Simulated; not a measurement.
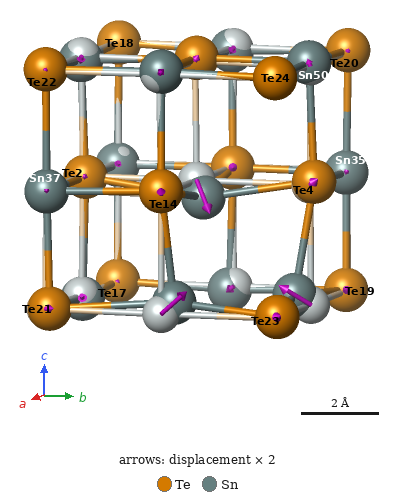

A relaxation of a defect cell of composition Te31Sn31. The starting structure is drawn faded, the final one solid; purple arrows show the displacements, 2 times their true length.

Style: ball-and-stick. Shown: the atoms within 5.8 Å of the atom that moves most (axes of the cell of the calculation (origin shifted)), slightly off an axis.

The calculation used DFT, PBEsol, PAW, plane waves. (plane-wave cutoff 420 eV; k-point mesh 1 × 1 × 1; mesh shifted by (0.25, 0.25, 0.25); collinear spin; atoms relaxed in a fixed cell; force threshold 0.03 eV/Å; at most 80 steps)

### Which element moves most?

Tin: up to 0.57 Å, against 0.17 Å for tellurium.

### What happened in the run?

Over 9 geometry steps the energy falls by 0.528 eV per cell of the calculation. The largest force component goes from 0.31 to 0.023 eV/Å. A Sn atom moves most: 0.57 Å along [2 2 −3]. By element the largest moves are Sn 0.57 Å, Te 0.17 Å. The cell doesn't change. Among the contacts that change: Sn–Te 3.142 → 3.646 Å, Sn–Te 3.099 → 3.340 Å, Sn–Te 3.137 → 3.339 Å, Sn–Te 3.078 → 3.231 Å. Among the angles between lasting bonds that change: Te–Sn–Te 178.8° → 161.7°, Te–Sn–Te 90.7° → 80.8°, Te–Sn–Te 89.0° → 96.6°. The program noted that the starting moments weren't kept. The run took 19 s on 1 × NVIDIA GB200 with 8 threads of Arm Neoverse-V2, peak memory 2.4 GiB.
